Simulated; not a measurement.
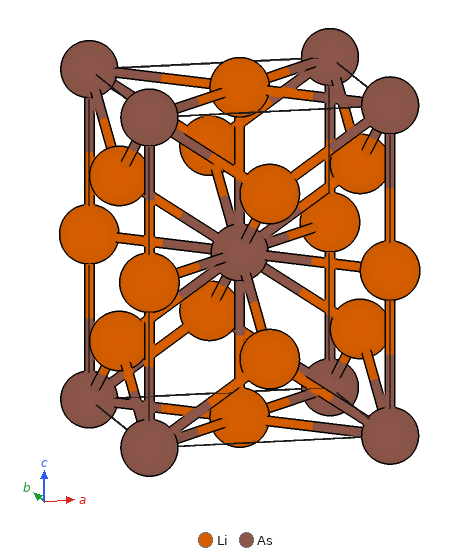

We look at a ball-and-stick model of the crystal slightly off an axis. The edges of the conventional unit cell are marked.

Li3As, space group I4/mmm (No. 139), a = 4.495 Å, b = 4.495 Å, c = 6.108 Å, α = 90.00°, β = 90.00°, γ = 90.00°. It derives from a structure type filled with these elements by a generator (whether the compound takes this form wasn't checked). The cell was then strained or its atoms displaced on purpose. It was run through an electronic-structure code as a DFT input.

This one geometry was computed with an electronic-structure code (DFT, plane waves, PAW) at three levels of theory: PBE, HSE06 and r2SCAN. It was relaxed with r2SCAN and then strained.

Question: How does the band gap change with the level of theory?

Answer: PBE: a gap of 0.99 eV, indirect; r2SCAN: a gap of 1.43 eV, indirect; HSE06: a gap of 1.55 eV, indirect.

Question: Collect the results in a table.

Answer:
| level | cutoff (eV) | k-mesh of the run's cell | gap (eV) | pressure (GPa) |
| --- | --- | --- | --- | --- |
| PBE | 420 | 8×8×8 | 0.99 | -2.3 |
| HSE06 | 420 | 6×6×6 | 1.55 | -3.1 |
| r2SCAN | 500 | 8×8×8 | 1.43 | -2.8 |

Gaps are taken on the k-mesh, the band path or extra points of each run.

Wall times with 4 atoms in the input: PBE single point, 1.4 s; r2SCAN single point, 4.2 s; HSE06 single point, 69 s. They ran on 4 threads (processor not recorded). Launch command: `dft run input.yaml --threads 4 --pin off --max-ram 3686MiB --backend cpu --events-out ev --progress --plain --runs-dir out`. The times give a sense of scale, and aren't a controlled comparison. The program was a development build.
